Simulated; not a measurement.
# Transmission past a defect: Ir wire along [100], 5 atoms a period, Au in place of one Ir, part 2 of 4

What does the defect do to the conductance?

DFT PBE, plane waves, PAW; relaxation of a wire's period (the session's first sound run).

So far. Step 2 (The relaxed wire): The cell's length comes to 3.699 Å with an absolute moment of 5.43 μB a cell.

### 3. The perfect wire

This step: DFT PBE, plane waves, PAW; channels and complex bands of a perfect wire.

At the relaxed period the Bloch states of the perfect wire are found at each energy: those that move forward count the open channels, and those that decay describe how a disturbance dies away inside the wire itself. An energy step of 0.035 eV is under the 0.039 eV that the program asks for its thermal average at 300 K.

File input.yaml:

```yaml
crystal:
  lattice:
    - [10.67, 0.0, 0.0]
    - [0.0, 10.67, 0.0]
    - [0.0, 0.0, 3.6989009129]
  atoms:
    - { symbol: Ir, position: [0.5, 0.5, 0.0], spin: 0.12 }
    - { symbol: Ir, position: [0.333515579, 0.5, 0.5], spin: 0.91 }
    - { symbol: Ir, position: [0.5, 0.333515579, 0.5], spin: 0.91 }
    - { symbol: Ir, position: [0.5, 0.666484421, 0.5], spin: 0.91 }
    - { symbol: Ir, position: [0.666484421, 0.5, 0.5], spin: 0.91 }
magnetization:
  spin_polarized: true
kpoints:
  mp_grid: { grid: [1, 1, 22] }
scf:
  occupations: { method: fermi_dirac, width: 0.05 }
hamiltonian:
  xc: pbe
output:
  transmission:
    e_range: [-1.26, 1.26]
    de: 0.035
    kmesh: [1, 1]
    reduced_basis: true
    leads: [[0, 0]]
basis:
  ecutwfc: "350 eV"
```

The run is started by

```
> dft run input.yaml --threads 4 --pin off --max-ram 16384MiB --backend cpu --events-out ev --progress --plain --runs-dir out
```

Numbers of over 12 decimals in the logs are rounded to 6 here.

The program printed:

```text
Warning: basis.ecutwfc = 350 eV is below the records' recommended 420 eV, and the density's cutoff is lower with it unless basis.ecutrho_ratio is high enough to keep the records' density cutoff: compare with a run at a higher cutoff
[...]
Crystal: 5 atoms, lattice volume = 421.116 Å³
Basis set: ecut = 350 eV, 6255 PW (Γ)
Bands: 54, of which v1, the nominal top of the filled ones, is band 43 counted from 1 (42 counted from 0)
Symmetry: 16 space group operations
[...]
k-points: 12 of 22
[...]
Starting moments: Σ|m| = 3.76 μB on 5 of 5 sites
[...]
SCF iter   1: F=—  HF=-59662.319607 eV  |F-HF|=—  |Δ(HF+E_count)|=         —  Δρ=1.85e-2 (↑1.47e-2 ↓1.85e-2)  dr2=1.02e1  dr2_m=1.25e-1  M=3.347 μB ∫|m|=3.367 μB  β_m=0.30  ethr=3.10e-3  ⟨swp⟩=8.9  Hψ=5465  notcnv=0  defer=8
[...]
SCF iter  13: F=-59663.784818 eV  HF=-59663.784818 eV  |F-HF|=7.28e-11  |Δ(HF+E_count)|=   1.63e-8  Δρ=6.97e-7 (↑4.02e-7 ↓6.97e-7)  dr2=1.20e-9  dr2_m=8.12e-10  M=5.235 μB ∫|m|=5.416 μB  ethr=5.56e-11  ⟨swp⟩=2.6  Hψ=2657  notcnv=0
SCF 1 converged in 13 iterations: F = -59663.784818 eV  dr2 = 1.20e-9
[...]
transmission: 10 of 60 steps passed
transmission: 15 of 60 steps passed
[...]
transmission: 60 of 60 steps passed
SCF converged after 13 iterations
Magnetization: 5.2352 μB (45.1176 up, 39.8824 down)
Absolute magnetization: 5.4172 μB (∫|ρ↑−ρ↓|, with the PAW one-centre terms)
[...]
Per-site moments (μB) at R_I (Å): [(0.115008, 1.057805), (0.904521, 1.036280), (0.904521, 1.036280), (0.904521, 1.036280), (0.904521, 1.036280)]
Free energy (F): -59663.784818 eV
[...]
Internal energy: -59663.730212 eV  (E = F + TS)
E sigma→0 (E₀):  -59663.757515 eV
Entropy (-TS):   -0.054606 eV (-10.921 meV/atom)
Fermi energy:    0.683359 eV
[...]
--- Band table (eV; the first three rows and the last of 24) ---
  k-point 0 ↑: bands = [... 39 lower, -0.2526, -0.0617, -0.0617, 0.1693, 0.2363, 0.4963, 1.5995, 1.6279, ... 7 higher]
  k-point 1 ↑: bands = [... 39 lower, -0.2476, -0.0497, -0.0497, 0.1653, 0.2290, 0.4998, 1.5720, 1.5720, ... 7 higher]
  k-point 2 ↑: bands = [... 39 lower, -0.2366, -0.0151, -0.0151, 0.1484, 0.2085, 0.5095, 1.4216, 1.4216, ... 7 higher]
  k-point 11 ↓: bands = [... 39 lower, 0.5656, 0.5930, 0.6701, 1.0848, 1.3469, 1.3469, 1.5704, 1.8469, ... 7 higher]
--- Transmission ---
  basis      : 829 plane waves across, 5 finite elements along
  points     : 1, standing for a mesh of 1 x 1
  filling    : by the input's occupations and mesh, since the crystals that have channels conduct as metals do. If one of these is a semiconductor, that mesh has misplaced its level
  energies   : 73 from -1.260000 to 1.260000 eV about the Fermi level, 0.035000 eV apart; the leads are filled to 0.000000 eV, and channels, transmission and decay are at 0.000000 eV
  crystal 0  : Ir5, at the sites [0, 0], period 3.6989 Å: whole cells are its period
    offset         : up to 0.0000 Å between an atom of the period and one for which it stands
    filled         : 4.4 meV over the level at which it is neutral
    channels       : 1.000000e0 up, 3.000000e0 down
    conductance    : 1.3158e14 S/m² at 300 K; may be off by some 0.0 % by where its bands' edges are placed, 1.4 % from the distance to neutral
```

Wall time 3.7 min (4 threads of Arm Neoverse V1, shared host); peak memory 1.6 GiB; 13 min of CPU time.

This step gave:

| Quantity | Value |
| --- | --- |
| energy at zero smearing | -59663.7575 eV |
| total moment | 5.235 μB |
| absolute moment | 5.417 μB |
| channels at the energy nearest the Fermi level, spin up | 1 |
| channels at the energy nearest the Fermi level, spin down | 3 |
| conductance of the lead as this run defines it | 1.933 G₀ |
| band gap | 0 eV |

Open channels of the lead against energy, zero at the Fermi level:

```tsv
energy (eV)	spin up	spin down
-1.190	4	3
-1.085	4	1
-1.015	3	5
-0.910	3	5
-0.805	3	6
-0.700	5	6
-0.595	5	4
-0.490	4	4
-0.385	1	3
-0.315	1	3
-0.210	1	2
-0.105	2	3
0.000	1	3
0.105	5	3
0.210	5	4
0.315	5	0
0.385	5	2
0.490	5	3
0.595	6	3
0.700	6	5
0.805	6	5
0.910	6	6
1.015	3	6
1.085	3	7
1.190	4	6
```

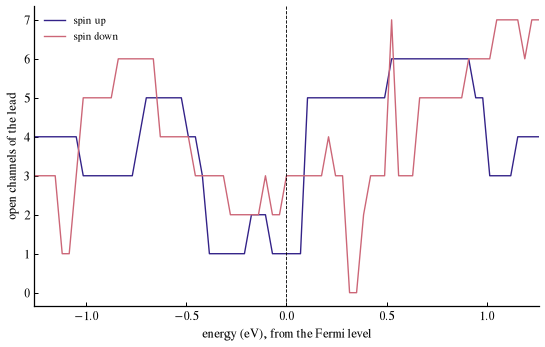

Open channels of the lead against energy.

Spin up; the slowest values at each energy, most degenerate partners merged, listed up to 1.5 1/Å. The Im kz of the slowest decaying states by energy, zero at the Fermi level:

```tsv
energy (eV)	decay 1 (Å⁻¹)	decay 2 (Å⁻¹)	decay 3 (Å⁻¹)	decay 4 (Å⁻¹)
-1.2600	0.116	0.124	0.189	0.414
-1.0150	0.0516	0.169	0.208	0.281
-0.7350	0.0255	0.0804	0.173	0.201
-0.4900	0.0446	0.165	0.174	0.210
-0.2450	0.101	0.151	0.239	0.258
0.0000	0.0641	0.130	0.259	0.332
0.2450	0.0973	0.246	0.355	0.598
0.4900	0.0302	0.216	0.366	0.619
0.7350	0.157	0.367	0.634	0.737
1.0150	0.0736	0.0847	0.353	0.645
1.2600	0.167	0.206	0.420	0.501
```

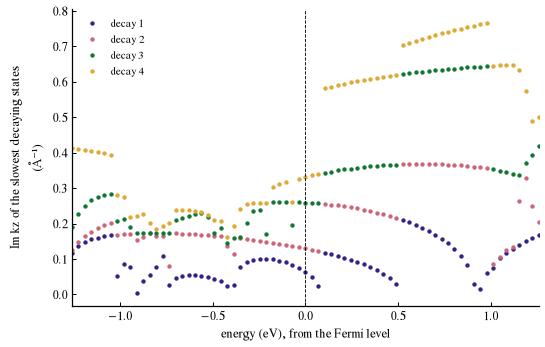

Im kz of the slowest decaying states against energy.

Spin down; the slowest values at each energy, most degenerate partners merged, listed up to 1.5 1/Å. Table of Im kz of the slowest decaying states by energy, zero at the Fermi level:

```tsv
energy (eV)	decay 1 (Å⁻¹)	decay 2 (Å⁻¹)	decay 3 (Å⁻¹)	decay 4 (Å⁻¹)
-1.190	0.164	0.211	0.314	0.465
-1.015	0.170	0.294	0.463	0.683
-0.805	0.146	0.225	0.457	0.706
-0.595	0.137	0.175	0.208	0.447
-0.385	0.117	0.178	0.187	0.340
-0.210	0.0240	0.174	0.175	0.194
0.000	0.164	0.185	0.206	0.207
0.210	0.149	0.157	0.247	0.271
0.385	0.111	0.132	0.142	0.232
0.595	0.0301	0.103	0.221	0.312
0.805	0.0559	0.197	0.282	0.335
1.015	0.152	0.197	0.347	0.433
1.190	0.0508	0.273	0.351	0.513
```

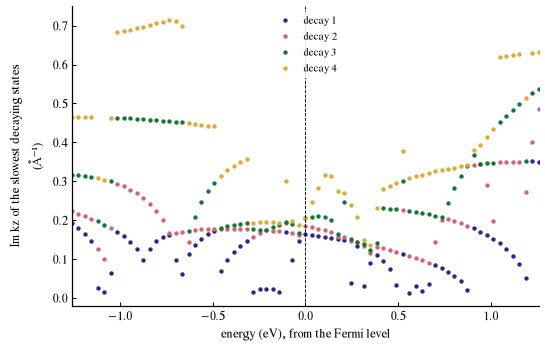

Im kz of the slowest decaying states, plotted against energy.

By hand: the program gives 1.3158 × 10^14 S/m² over the cell's cross-section of 113.85 Å² = 1.138 × 10^-18 m², so one cell conducts 1.498 × 10^-4 S. Divided by G0 = 2e²/h = 7.748 × 10^-5 S this is 1.93 G0, a resistance of 6.68 kΩ.

At the computed energy nearest the Fermi level there are 1 spin-up and 3 spin-down channels, and the thermal average gives 1.93 G₀.

(Continued in part 3 of 4.)

[Logs are printed without paths, hosts, clocks, repeated set-up lines and the standing remarks that a program may print on its own settings, such as how far it seeks lower states.]

[Hosts, paths, dates, database ids (printed as entryN), source tags and the programs' standing remarks are cut or masked in the printed files.]
